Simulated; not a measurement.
Tl (Fd-3m, No. 227): the end point of a relaxation with DFT, PBE, plane waves (420 eV) with PAW, scalar-relativistic; the starting structure was generated, so it need not be a known form of this composition.

```
Tl
1.0
     7.13201    0.00000    0.00000
     0.00000    7.13201    0.00000
     0.00000    0.00000    7.13201
Tl
8
Direct
  0.75000 0.75000 0.75000
  0.00000 0.50000 0.00000
  0.75000 0.25000 0.25000
  0.00000 0.00000 0.50000
  0.25000 0.75000 0.25000
  0.50000 0.50000 0.50000
  0.25000 0.25000 0.75000
  0.50000 0.00000 0.00000
```

What will a Z-contrast image along [001] show? Simulated incoherent Z contrast: every atom adds Z^1.6 spread by a probe of 1.30 Å full width; channelling and multiple scattering are left out. The probe carries 15 % of its weight in a tail 2.5 times as wide. The display is stretched by a gamma of 0.8; percentages refer to the linear signal. Shot noise and the speckle of an amorphous layer were added.

The columns repeat on a square net with a repeat of 2.52 Å (plane group p4mm). All columns are alike (Tl). The shortest distance between visible columns is 2.52 Å in projection. Along the beam the structure repeats every 7.13 Å (by the cell; the image doesn't show it).

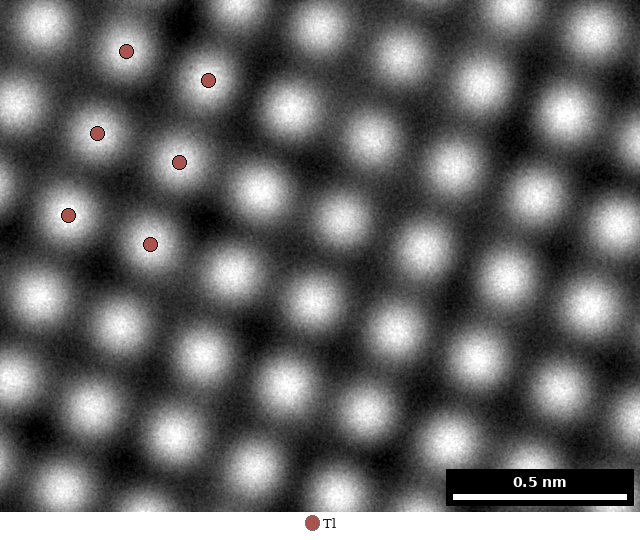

The simulated image, with the columns of the model marked in one corner.

The PBE relaxation behind this (2 atoms in its input) took 22 s of wall time on one thread (processor not recorded). The program was a development build.
